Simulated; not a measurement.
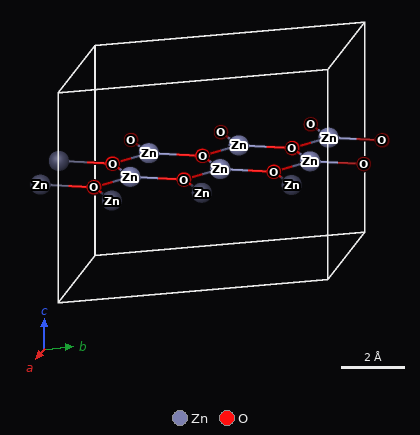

*The structure as given in the input (ball-and-stick view of the 2 × 3 repeat of the cell, with the vacuum cut short, seen slightly off an axis; neighbours outside the cell are drawn fainter).*

Near neighbours in the crystal (not all of them lie inside the picture): Zn has 3 O at 1.77 Å; O has 3 Zn at 1.77 Å.

Geometry relaxation, with input and output: ZnO (part 1 of 2)

The run: geometry relaxation of ZnO (slab, 2 atoms in the cell). Method and program: DFT PBE, scalar-relativistic, plane waves, PAW, no spin polarisation.

### The program's output
```
Warning: crystal.periodic: the lattice vector that does not repeat stood 0.000° off the slab's normal, 18.000 Å along it as the deck builds it. The run solves the slab on a vector along the normal, 23.800 Å long, with every atom where it was (on the deck's vector they left 18.00 Å outside them, and the widest stretch free of ions among them is 0.00 Å). A fractional position that the run reports is one of the run's cell, which starts as this one, and not of the deck's: it goes into a deck with that cell's vectors. The slab on that cell runs as it stands in a deck that lists each atom with its symbol and moment, types crystal.periodic and leaves out crystal.checkpoint, crystal.saddle_side, crystal.structure_sha256, crystal.space_group, crystal.setting, crystal.reduce_to_primitive, crystal.supercell, crystal.defects and each atom's wyckoff. Where those keys changed the vectors of the plane, lay the indices of each lattice_plane and lattice_line anew on these rows. Along the normal they count this vector already. An outside_sphere can name other atoms there (type this run's as sites). In the order of the run's atom list the slab is: crystal.lattice: [[3.06088, 0.0, 0.0], [-1.53044, 2.6508, 0.0], [0.0, -0.0, 23.8]]; position: [0.3333333299999999, 0.66666667, 0.37815126050420167]; position: [0.6666666700000001, 0.33333333, 0.37815126050420167];
crystal.periodic: the lattice vector that does not repeat stood 0.000° off the slab's normal, 18.000 Å along it as the deck builds it. The run solves the slab on a vector along the normal, 23.800 Å long, with every atom where it was (on the deck's vector they left 18.00 Å outside them, and the widest stretch free of ions among them is 0.00 Å). A fractional position that the run reports is one of the run's cell, which starts as this one, and not of the deck's: it goes into a deck with that cell's vectors. The slab on that cell runs as it stands in a deck that lists each atom with its symbol and moment, types crystal.periodic and leaves out crystal.checkpoint, crystal.saddle_side, crystal.structure_sha256, crystal.space_group, crystal.setting, crystal.reduce_to_primitive, crystal.supercell, crystal.defects and each atom's wyckoff. Where those keys changed the vectors of the plane, lay the indices of each lattice_plane and lattice_line anew on these rows. Along the normal they count this vector already. An outside_sphere can name other atoms there (type this run's as sites). In the order of the run's atom list the slab is: crystal.lattice: [[3.06088, 0.0, 0.0], [-1.53044, 2.6508, 0.0], [0.0, -0.0, 23.8]]; position: [0.3333333299999999, 0.66666667, 0.37815126050420167]; position: [0.6666666700000001, 0.33333333, 0.37815126050420167];
Engine: dft, x86_64-unknown-linux-gnu
Pseudopotentials: kind: paw
Pseudopotential: Zn, paw, valence charge 12, recommended cutoff 420 eV (normal), Zn.paw
Pseudopotential: O, paw, valence charge 6, recommended cutoff 420 eV (normal), O.paw
Functional definition: PBE
  parameter kappa = 0.804
  parameter beta = 0.06672455060314922
  exchange = pbe_x(kappa = kappa, mu = beta*pi^2/3)
  correlation = pbe_c(beta = beta)
Crystal: 2 atoms, lattice volume = 193.108 Å³
Basis set: ecut = 420 eV, 3763 PW (Γ), exchange–correlation on 48×48×320 points (8 copies of the dense FFT grid, shifted against one another)
Bands: 13, of which v1, the nominal top of the filled ones, is band 9 counted from 1 (8 counted from 0)
Symmetry: 12 space group operations
Space group: P-6m2 (ITA 187), of the structure as read, at distance tolerance 5.8e-5 Å
k-points: 19 of 144 (time reversal used)
Non-local potential: Zn, projectors of the file, l = 0: 2, l = 1: 2, l = 2: 3, l = 3: 1
Non-local potential: O, projectors of the file, l = 0: 2, l = 1: 2, l = 2: 1
PAW form: soft (Blöchl's): semilocal exchange-correlation on the pseudo side does not see the compensation charge
PAW one-centre angular grid: Zn, 590 points (default); XC on 64 Gauss nodes
PAW one-centre angular grid: O, 110 points (default); XC on 64 Gauss nodes
Initial density: superposition of atomic densities (neutral atoms: chi_scale 0, normalization atom), corrected by the library's trained network
Initial wavefunctions: pseudopotential atomic-orbital guess
Functional: x = pbe(κ = 0.804, μ = 0.2195149727645171), c = pbe(β = 0.06672455060314922)
SCF iter   1: F=—  HF=-3885.939014 eV  |F-HF|=—  |Δ(HF+E_count)|=         —  Δρ=2.40e-3  dr2=7.72e-3  ethr=1.77e-3  ⟨swp⟩=8.8  Hψ=1978  notcnv=0
preconditioner: auto → none  [insulator: Δε(μ)=1.608 eV  Ē_g=12.500 eV  σ=0.020 eV  W_gap=1.00  n_scr=12 (ndim 8)  ℏωp=11.3 eV  f_vac=0.835  D(μ)=0.00/eV (n_scr^D=0)  ε∞_Penn≈1.8]
SCF iter   2: F=—  HF=-3885.939828 eV  |F-HF|=—  |Δ(HF+E_count)|=   8.13e-4  Δρ=7.79e-4  dr2=1.16e-3  ethr=4.29e-5  ⟨swp⟩=3.4  Hψ=790  notcnv=0
SCF iter   3: F=—  HF=-3885.939937 eV  |F-HF|=—  |Δ(HF+E_count)|=   1.09e-4  Δρ=4.91e-4  dr2=4.09e-4  ethr=6.43e-6  ⟨swp⟩=2.4  Hψ=520  notcnv=0
SCF iter   4: F=—  HF=-3885.940413 eV  |F-HF|=—  |Δ(HF+E_count)|=   4.76e-4  Δρ=1.99e-4  dr2=6.74e-5  ethr=2.27e-6  ⟨swp⟩=3.2  Hψ=489  notcnv=0
SCF iter   5: F=—  HF=-3885.940789 eV  |F-HF|=—  |Δ(HF+E_count)|=   3.76e-4  Δρ=5.31e-5  dr2=4.04e-6  ethr=3.75e-7  ⟨swp⟩=3.2  Hψ=496  notcnv=0
SCF iter   6: F=—  HF=-3885.940816 eV  |F-HF|=—  |Δ(HF+E_count)|=   2.78e-5  Δρ=1.14e-5  dr2=1.42e-7  ethr=2.25e-8  ⟨swp⟩=2.4  Hψ=506  notcnv=0
iter 7 did not close the SCF: its close was put off until two iterations running show no level that it waits for move by more than its bar (scf_convergence_deferred on its scf_iter line)
SCF iter   7: F=-3885.940818 eV  HF=-3885.940818 eV  |F-HF|=1.05e-11  |Δ(HF+E_count)|=   1.90e-6  Δρ=3.29e-6  dr2=1.19e-8  ethr=5.56e-10  ⟨swp⟩=17.4  Hψ=2494  notcnv=0
iter 8 did not close the SCF: its close was put off until two iterations running show no level that it waits for move by more than its bar (scf_convergence_deferred on its scf_iter line)
SCF iter   8: F=-3885.940818 eV  HF=-3885.940818 eV  |F-HF|=7.39e-10  |Δ(HF+E_count)|=   7.15e-9  Δρ=3.41e-7  dr2=1.34e-10  ethr=6.64e-11  ⟨swp⟩=9.1  Hψ=1910  notcnv=0
SCF iter   9: F=-3885.940818 eV  HF=-3885.940818 eV  |F-HF|=2.27e-12  |Δ(HF+E_count)|=  7.62e-10  Δρ=7.47e-8  dr2=4.95e-12  ethr=1.00e-12  ⟨swp⟩=5.7  Hψ=1444  notcnv=0
SCF 1 converged in 9 iterations: F = -3885.940818 eV  dr2 = 4.95e-12
  greatest PAW one-centre occupation: 0.988 electrons in one spin orbital (limit 2), on the Zn atom at site 0 (counted from 0), in its partial waves of l = 2
relax step   1: F+E_penalty+E_count = -3885.94081840 eV  Δ(F+E_penalty+E_count) = +0.000e0 eV  max|allowed force component| = 2.567e-16 eV/Å  Δτ_max = 0.0000 Å  P = +14.480 N/m  Ω = 193.108 Å³  fix = [c, alpha, beta]  reactions: c +0.000 N/m  (9 SCF iters, dr2 threshold 1.00e-7 eV, accepted)
Crystal: 2 atoms, lattice volume = 203.861 Å³
Basis set: ecut = 420 eV, 3931 PW (Γ), exchange–correlation on 48×48×320 points (8 copies of the dense FFT grid, shifted against one another)
Initial density: handed on by an earlier stage of this run
Initial wavefunctions: those handed on with the density
iter 1 solved again at ethr=2.81e-4 eV; its pass at ethr=3.10e-3 eV (dr2=5.06e-2 eV) is discarded
SCF iter   1: F=—  HF=-3886.251800 eV  |F-HF|=—  |Δ(HF+E_count)|=         —  Δρ=5.08e-3  dr2=5.06e-2  ethr=2.81e-4  ⟨swp⟩=2.2  Hψ=2071  notcnv=0
preconditioner: auto → none  [insulator: Δε(μ)=1.469 eV  Ē_g=12.137 eV  σ=0.020 eV  W_gap=1.00  n_scr=12 (ndim 8)  ℏωp=11.0 eV  f_vac=0.833  D(μ)=0.00/eV (n_scr^D=0)  ε∞_Penn≈1.8]
SCF iter   2: F=—  HF=-3886.245916 eV  |F-HF|=—  |Δ(HF+E_count)|=   5.88e-3  Δρ=4.14e-3  dr2=2.64e-2  ethr=2.81e-4  ⟨swp⟩=2.8  Hψ=520  notcnv=0
SCF iter   3: F=—  HF=-3886.239137 eV  |F-HF|=—  |Δ(HF+E_count)|=   6.78e-3  Δρ=6.92e-4  dr2=4.12e-4  ethr=1.47e-4  ⟨swp⟩=3.3  Hψ=626  notcnv=0
SCF iter   4: F=—  HF=-3886.239209 eV  |F-HF|=—  |Δ(HF+E_count)|=   7.27e-5  Δρ=3.83e-4  dr2=1.83e-4  ethr=2.29e-6  ⟨swp⟩=3.3  Hψ=636  notcnv=0
SCF iter   5: F=—  HF=-3886.239110 eV  |F-HF|=—  |Δ(HF+E_count)|=   9.90e-5  Δρ=3.98e-5  dr2=2.08e-6  ethr=1.02e-6  ⟨swp⟩=2.2  Hψ=415  notcnv=0
SCF iter   6: F=—  HF=-3886.239253 eV  |F-HF|=—  |Δ(HF+E_count)|=   1.42e-4  Δρ=1.02e-5  dr2=1.28e-7  ethr=1.11e-9  ⟨swp⟩=15.8  Hψ=2648  notcnv=0
SCF iter   7: F=-3886.239253 eV  HF=-3886.239253 eV  |F-HF|=1.02e-9  |Δ(HF+E_count)|=   9.04e-8  Δρ=1.66e-6  dr2=3.53e-9  ethr=7.09e-10  ⟨swp⟩=7.9  Hψ=1836  notcnv=0
SCF 2 converged in 7 iterations: F = -3886.239253 eV  dr2 = 3.53e-9
relax step   2: F+E_penalty+E_count = -3886.23925276 eV  Δ(F+E_penalty+E_count) = -2.984e-1 eV  max|allowed force component| = 3.932e-17 eV/Å  Δτ_max = 0.0000 Å  P = +7.386 N/m  Ω = 203.861 Å³  energy of the carried Pulay correction = -4.802e-3 eV  fix = [c, alpha, beta]  reactions: c +0.000 N/m  (7 SCF iters, dr2 threshold 2.00e-7 eV, accepted)
Crystal: 2 atoms, lattice volume = 216.040 Å³
Basis set: ecut = 420 eV, 4279 PW (Γ), exchange–correlation on 48×48×320 points (8 copies of the dense FFT grid, shifted against one another)
iter 1 solved again at ethr=2.95e-4 eV; its pass at ethr=3.10e-3 eV (dr2=5.30e-2 eV) is discarded
SCF iter   1: F=—  HF=-3886.384042 eV  |F-HF|=—  |Δ(HF+E_count)|=         —  Δρ=4.96e-3  dr2=5.26e-2  ethr=2.95e-4  ⟨swp⟩=1.3  Hψ=2045  notcnv=0
preconditioner: auto → none  [insulator: Δε(μ)=1.500 eV  Ē_g=11.877 eV  σ=0.020 eV  W_gap=1.00  n_scr=12 (ndim 8)  ℏωp=10.7 eV  f_vac=0.833  D(μ)=0.00/eV (n_scr^D=0)  ε∞_Penn≈1.8]
SCF iter   2: F=—  HF=-3886.379504 eV  |F-HF|=—  |Δ(HF+E_count)|=   4.54e-3  Δρ=4.41e-3  dr2=3.30e-2  ethr=2.92e-4  ⟨swp⟩=3.0  Hψ=531  notcnv=0
SCF iter   3: F=—  HF=-3886.371323 eV  |F-HF|=—  |Δ(HF+E_count)|=   8.18e-3  Δρ=6.91e-4  dr2=4.60e-4  ethr=1.83e-4  ⟨swp⟩=3.0  Hψ=653  notcnv=0
SCF iter   4: F=—  HF=-3886.371406 eV  |F-HF|=—  |Δ(HF+E_count)|=   8.29e-5  Δρ=3.32e-4  dr2=1.54e-4  ethr=2.56e-6  ⟨swp⟩=3.1  Hψ=595  notcnv=0
SCF iter   5: F=—  HF=-3886.371397 eV  |F-HF|=—  |Δ(HF+E_count)|=   8.90e-6  Δρ=4.28e-5  dr2=2.30e-6  ethr=8.53e-7  ⟨swp⟩=2.2  Hψ=420  notcnv=0
SCF iter   6: F=—  HF=-3886.371397 eV  |F-HF|=—  |Δ(HF+E_count)|=   7.18e-7  Δρ=1.40e-5  dr2=2.84e-7  ethr=1.11e-9  ⟨swp⟩=15.1  Hψ=2513  notcnv=0
SCF iter   7: F=-3886.371398 eV  HF=-3886.371398 eV  |F-HF|=5.23e-11  |Δ(HF+E_count)|=   1.30e-7  Δρ=1.89e-6  dr2=4.93e-9  ethr=1.11e-9  ⟨swp⟩=11.2  Hψ=2018  notcnv=0
SCF 3 converged in 7 iterations: F = -3886.371398 eV  dr2 = 4.93e-9
relax step   3: F+E_penalty+E_count = -3886.37139759 eV  Δ(F+E_penalty+E_count) = -1.321e-1 eV  max|allowed force component| = 2.884e-16 eV/Å  Δτ_max = 0.0000 Å  P = +1.529 N/m  Ω = 216.040 Å³  energy of the carried Pulay correction = -9.937e-3 eV  fix = [c, alpha, beta]  reactions: c +0.000 N/m  (7 SCF iters, dr2 threshold 2.00e-7 eV, accepted)
Crystal: 2 atoms, lattice volume = 219.400 Å³
Basis set: ecut = 420 eV, 4363 PW (Γ), exchange–correlation on 48×48×320 points (8 copies of the dense FFT grid, shifted against one another)
iter 1 solved again at ethr=1.89e-5 eV; its pass at ethr=3.10e-3 eV (dr2=3.40e-3 eV) is discarded
SCF iter   1: F=—  HF=-3886.378378 eV  |F-HF|=—  |Δ(HF+E_count)|=         —  Δρ=1.23e-3  dr2=3.30e-3  ethr=1.89e-5  ⟨swp⟩=2.2  Hψ=1933  notcnv=0
preconditioner: auto → none  [insulator: Δε(μ)=1.614 eV  Ē_g=11.923 eV  σ=0.020 eV  W_gap=1.00  n_scr=12 (ndim 8)  ℏωp=10.6 eV  f_vac=0.831  D(μ)=0.00/eV (n_scr^D=0)  ε∞_Penn≈1.8]
SCF iter   2: F=—  HF=-3886.378106 eV  |F-HF|=—  |Δ(HF+E_count)|=   2.72e-4  Δρ=1.11e-3  dr2=2.14e-3  ethr=1.83e-5  ⟨swp⟩=2.4  Hψ=502  notcnv=0
SCF iter   3: F=—  HF=-3886.377591 eV  |F-HF|=—  |Δ(HF+E_count)|=   5.15e-4  Δρ=1.71e-4  dr2=3.04e-5  ethr=1.19e-5  ⟨swp⟩=2.6  Hψ=451  notcnv=0
SCF iter   4: F=—  HF=-3886.377659 eV  |F-HF|=—  |Δ(HF+E_count)|=   6.80e-5  Δρ=7.32e-5  dr2=8.06e-6  ethr=1.69e-7  ⟨swp⟩=2.9  Hψ=521  notcnv=0
SCF iter   5: F=—  HF=-3886.377655 eV  |F-HF|=—  |Δ(HF+E_count)|=   4.24e-6  Δρ=1.51e-5  dr2=3.34e-7  ethr=4.48e-8  ⟨swp⟩=2.1  Hψ=405  notcnv=0
SCF iter   6: F=-3886.377655 eV  HF=-3886.377655 eV  |F-HF|=3.24e-8  |Δ(HF+E_count)|=   5.09e-9  Δρ=5.12e-6  dr2=4.47e-8  ethr=1.11e-9  ⟨swp⟩=13.5  Hψ=2320  notcnv=0
SCF 4 converged in 6 iterations: F = -3886.377655 eV  dr2 = 4.47e-8
relax step   4: F+E_penalty+E_count = -3886.37765491 eV  Δ(F+E_penalty+E_count) = -6.257e-3 eV  max|allowed force component| = 7.401e-17 eV/Å  Δτ_max = 0.0000 Å  P = +0.219 N/m  Ω = 219.400 Å³  energy of the carried Pulay correction = -1.130e-2 eV  fix = [c, alpha, beta]  reactions: c +0.000 N/m  (6 SCF iters, dr2 threshold 2.00e-7 eV, accepted)
Crystal: 2 atoms, lattice volume = 219.970 Å³
Basis set: ecut = 420 eV, 4375 PW (Γ), exchange–correlation on 48×48×320 points (8 copies of the dense FFT grid, shifted against one another)
iter 1 solved again at ethr=5.29e-7 eV; its pass at ethr=3.10e-3 eV (dr2=9.52e-5 eV) is discarded
SCF iter   1: F=—  HF=-3886.377567 eV  |F-HF|=—  |Δ(HF+E_count)|=         —  Δρ=2.09e-4  dr2=9.51e-5  ethr=5.29e-7  ⟨swp⟩=3.3  Hψ=1884  notcnv=0
preconditioner: auto → none  [insulator: Δε(μ)=1.646 eV  Ē_g=11.946 eV  σ=0.020 eV  W_gap=1.00  n_scr=12 (ndim 8)  ℏωp=10.6 eV  f_vac=0.831  D(μ)=0.00/eV (n_scr^D=0)  ε∞_Penn≈1.8]
SCF iter   2: F=—  HF=-3886.377610 eV  |F-HF|=—  |Δ(HF+E_count)|=   4.28e-5  Δρ=1.89e-4  dr2=6.26e-5  ethr=5.28e-7  ⟨swp⟩=2.0  Hψ=418  notcnv=0
SCF iter   3: F=—  HF=-3886.377595 eV  |F-HF|=—  |Δ(HF+E_count)|=   1.50e-5  Δρ=2.87e-5  dr2=8.48e-7  ethr=3.48e-7  ⟨swp⟩=2.3  Hψ=397  notcnv=0
SCF iter   4: F=—  HF=-3886.377595 eV  |F-HF|=—  |Δ(HF+E_count)|=   2.82e-7  Δρ=1.43e-5  dr2=2.91e-7  ethr=6.67e-10  ⟨swp⟩=14.6  Hψ=2423  notcnv=0
SCF iter   5: F=-3886.377595 eV  HF=-3886.377595 eV  |F-HF|=3.91e-9  |Δ(HF+E_count)|=   1.63e-7  Δρ=2.06e-6  dr2=7.03e-9  ethr=6.67e-10  ⟨swp⟩=11.3  Hψ=2107  notcnv=0
SCF 5 converged in 5 iterations: F = -3886.377595 eV  dr2 = 7.03e-9
relax step   5: F+E_penalty+E_count = -3886.37759517 eV  Δ(F+E_penalty+E_count) = +5.974e-5 eV  max|allowed force component| = 3.308e-16 eV/Å  Δτ_max = 0.0000 Å  P = +0.008 N/m  Ω = 219.970 Å³  energy of the carried Pulay correction = -1.153e-2 eV  fix = [c, alpha, beta]  reactions: c +0.000 N/m  (5 SCF iters, dr2 threshold 1.20e-7 eV, accepted)
Initial wavefunctions: pseudopotential atomic-orbital guess (no wavefunctions were taken with the density)
iter 1 solved again at ethr=1.23e-6 eV; its pass at ethr=3.10e-3 eV (dr2=2.21e-4 eV) is discarded
SCF iter   1: F=—  HF=-3886.392767 eV  |F-HF|=—  |Δ(HF+E_count)|=         —  Δρ=7.25e-4  dr2=1.29e-4  ethr=1.23e-6  ⟨swp⟩=3.6  Hψ=2655  notcnv=0
preconditioner: auto → none  [insulator: Δε(μ)=1.648 eV  Ē_g=11.812 eV  σ=0.020 eV  W_gap=1.00  n_scr=12 (ndim 8)  ℏωp=10.6 eV  f_vac=0.831  D(μ)=0.00/eV (n_scr^D=0)  ε∞_Penn≈1.8]
SCF iter   2: F=—  HF=-3886.399585 eV  |F-HF|=—  |Δ(HF+E_count)|=   6.82e-3  Δρ=3.60e-4  dr2=6.78e-5  ethr=7.18e-7  ⟨swp⟩=2.2  Hψ=499  notcnv=0
SCF iter   3: F=—  HF=-3886.402059 eV  |F-HF|=—  |Δ(HF+E_count)|=   2.47e-3  Δρ=2.07e-4  dr2=3.43e-5  ethr=3.76e-7  ⟨swp⟩=2.4  Hψ=506  notcnv=0
SCF iter   4: F=—  HF=-3886.402968 eV  |F-HF|=—  |Δ(HF+E_count)|=   9.08e-4  Δρ=2.94e-5  dr2=6.00e-7  ethr=1.90e-7  ⟨swp⟩=2.6  Hψ=532  notcnv=0
SCF iter   5: F=—  HF=-3886.402982 eV  |F-HF|=—  |Δ(HF+E_count)|=   1.40e-5  Δρ=6.88e-6  dr2=5.17e-8  ethr=3.33e-9  ⟨swp⟩=3.1  Hψ=580  notcnv=0
SCF iter   6: F=—  HF=-3886.402985 eV  |F-HF|=—  |Δ(HF+E_count)|=   3.25e-6  Δρ=2.22e-6  dr2=6.20e-9  ethr=2.87e-10  ⟨swp⟩=2.1  Hψ=477  notcnv=0
SCF iter   7: F=—  HF=-3886.402985 eV  |F-HF|=—  |Δ(HF+E_count)|=   2.81e-7  Δρ=3.61e-7  dr2=8.73e-11  ethr=3.45e-11  ⟨swp⟩=3.1  Hψ=493  notcnv=0
SCF iter   8: F=—  HF=-3886.402986 eV  |F-HF|=—  |Δ(HF+E_count)|=   9.28e-8  Δρ=1.51e-7  dr2=2.68e-11  ethr=1.00e-12  ⟨swp⟩=2.6  Hψ=464  notcnv=0
SCF iter   9: F=—  HF=-3886.402986 eV  |F-HF|=—  |Δ(HF+E_count)|=  4.53e-10  Δρ=6.41e-8  dr2=4.90e-12  ethr=1.00e-12  ⟨swp⟩=1.2  Hψ=277  notcnv=0
SCF iter  10: F=-3886.402986 eV  HF=-3886.402986 eV  |F-HF|=2.27e-12  |Δ(HF+E_count)|=  6.82e-11  Δρ=3.71e-9  dr2=2.36e-14  ethr=1.00e-12  ⟨swp⟩=9.2  Hψ=1548  notcnv=0
SCF 6 converged in 10 iterations: F = -3886.402986 eV  dr2 = 2.36e-14
relax step   6: F+E_penalty+E_count = -3886.40298551 eV  Δ(F+E_penalty+E_count) = -2.539e-2 eV  max|allowed force component| = 3.724e-16 eV/Å  Δτ_max = 0.0000 Å  P = +0.478 N/m  Ω = 219.970 Å³  fix = [c, alpha, beta]  reactions: c +0.000 N/m  stress off target by 4.78e-1 N/m on what of the cell is left free  SCF on the basis re-selected at this cell (its energy is not comparable with the rows above)  (10 SCF iters)
basis re-selected at this cell: Δ(F+E_penalty+E_count) = -2.539e-2 eV, ΔP = +0.470 N/m vs the last step (what re-selecting the basis moved, of the pressure what is left beyond the Pulay correction that the steps carried, after the strain that the cell walked since its last selection, with what the two solves' SCF thresholds leave and, on support functions, any second-order correction that the steps lacked; it is no measure of the basis error at this ecutwfc). This SCF's stress stands 4.78e-1 N/m from its target on what of the cell is left free (relax.cell.stress_2d_tol is 2.00e-2 N/m) and its largest allowed force component is 3.72e-16 eV/Å (relax.f_tol is 5.00e-3 eV/Å): not within both, so this SCF does not close the relaxation
Crystal: 2 atoms, lattice volume = 221.263 Å³
Basis set: ecut = 420 eV, 4423 PW (Γ), exchange–correlation on 48×48×320 points (8 copies of the dense FFT grid, shifted against one another)
iter 1 solved again at ethr=2.61e-6 eV; its pass at ethr=3.10e-3 eV (dr2=4.70e-4 eV) is discarded
SCF iter   1: F=—  HF=-3886.403377 eV  |F-HF|=—  |Δ(HF+E_count)|=         —  Δρ=4.48e-4  dr2=4.51e-4  ethr=2.61e-6  ⟨swp⟩=2.7  Hψ=1849  notcnv=0
preconditioner: auto → none  [insulator: Δε(μ)=1.642 eV  Ē_g=11.918 eV  σ=0.020 eV  W_gap=1.00  n_scr=12 (ndim 8)  ℏωp=10.6 eV  f_vac=0.831  D(μ)=0.00/eV (n_scr^D=0)  ε∞_Penn≈1.8]
SCF iter   2: F=—  HF=-3886.403341 eV  |F-HF|=—  |Δ(HF+E_count)|=   3.66e-5  Δρ=4.15e-4  dr2=3.00e-4  ethr=2.51e-6  ⟨swp⟩=2.1  Hψ=465  notcnv=0
SCF iter   3: F=—  HF=-3886.403268 eV  |F-HF|=—  |Δ(HF+E_count)|=   7.23e-5  Δρ=6.33e-5  dr2=4.32e-6  ethr=1.67e-6  ⟨swp⟩=2.5  Hψ=429  notcnv=0
SCF iter   4: F=—  HF=-3886.403303 eV  |F-HF|=—  |Δ(HF+E_count)|=   3.46e-5  Δρ=2.84e-5  dr2=1.26e-6  ethr=2.40e-8  ⟨swp⟩=2.7  Hψ=458  notcnv=0
iter 5 did not close the SCF: its close was put off until two iterations running show no level that it waits for move by more than its bar (scf_convergence_deferred on its scf_iter line)
SCF iter   5: F=-3886.403302 eV  HF=-3886.403302 eV  |F-HF|=2.04e-8  |Δ(HF+E_count)|=   6.85e-7  Δρ=5.41e-6  dr2=4.31e-8  ethr=1.11e-9  ⟨swp⟩=11.9  Hψ=2683  notcnv=0
SCF iter   6: F=-3886.403302 eV  HF=-3886.403302 eV  |F-HF|=6.78e-9  |Δ(HF+E_count)|=   2.57e-9  Δρ=2.21e-6  dr2=8.36e-9  ethr=2.40e-10  ⟨swp⟩=6.9  Hψ=1615  notcnv=0
SCF 7 converged in 6 iterations: F = -3886.403302 eV  dr2 = 8.36e-9
```

Run time: the PBE cell relaxation behind this (2 atoms in its input) took 13 s on 4 threads of Intel Xeon 6975P-C (Granite Rapids), with a peak memory of 0.52 GiB. The command was `dft run input.yaml --threads 4 --pin off --max-ram 9216MiB --backend cpu --events-out ev --progress --plain --runs-dir out`. The host was shared, so the time is rough. The program was a development build.
